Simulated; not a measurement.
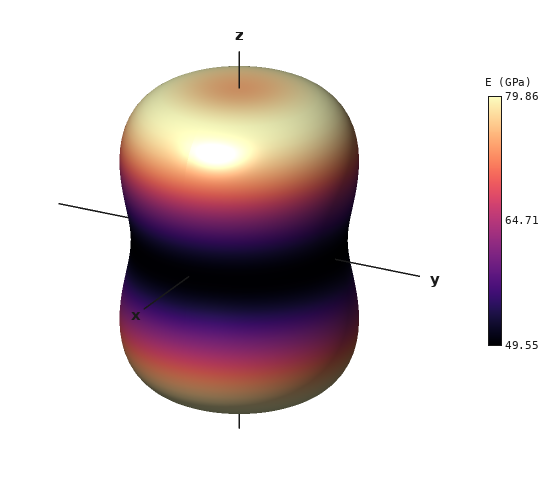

The figure shows the Young's modulus as a surface whose radius and colour give its value in each direction for PbS, space group P6_3/mmc (No. 194) (cell built by us, not taken from a database).

Structure:
```yaml
crystal:
  lattice:
    - [4.15282, 0.00000, 0.00000]
    - [-2.07641, 3.59645, 0.00000]
    - [0.00000, 0.00000, 7.35903]
  atoms:
    - { symbol: Pb, position: [0.00000, 0.00000, 0.50000] }
    - { symbol: Pb, position: [0.00000, 0.00000, 0.00000] }
    - { symbol: S, position: [0.66667, 0.33333, 0.25000] }
    - { symbol: S, position: [0.33333, 0.66667, 0.75000] }
```

Method: elastic stress-strain coefficients at zero temperature from small strains of the given cell, Voigt order xx yy zz yz xz xy, Cartesian axes of the cell vectors; plane waves with PAW datasets, Γ-centred k mesh. Level: PBE, no spin polarisation.

| setting | value |
| --- | --- |
| wave cutoff | 420 eV |
| k mesh | 12×12×6 |
| occupations | Fermi–Dirac |
| smearing width | 0.15 eV |
| ions | relaxed |
| strain amplitude | 0.005 |

How anisotropic is Young's modulus?

Answer. Over all directions E runs from 50 to 80 GPa, a ratio of 1.61.

What is E along the Cartesian axes and along their diagonal?

Answer. E is 50 GPa along x, 50 GPa along y and 75 GPa along z, and 67 GPa along the body diagonal x + y + z.

Keep in mind: cell is a saddle point at the zone centre; metal sensitive to the k mesh.

The PBE elastic-constant run behind this (4 atoms in its input) took 7.5 min on one thread of Arm Neoverse V2, with a peak memory of 0.81 GiB. Launch command: `dft run input.yaml --threads 1 --pin off --max-ram 2560MiB --backend cpu --events-out ev --progress --plain --runs-dir out`. The host was shared with other jobs. The program was a development build.
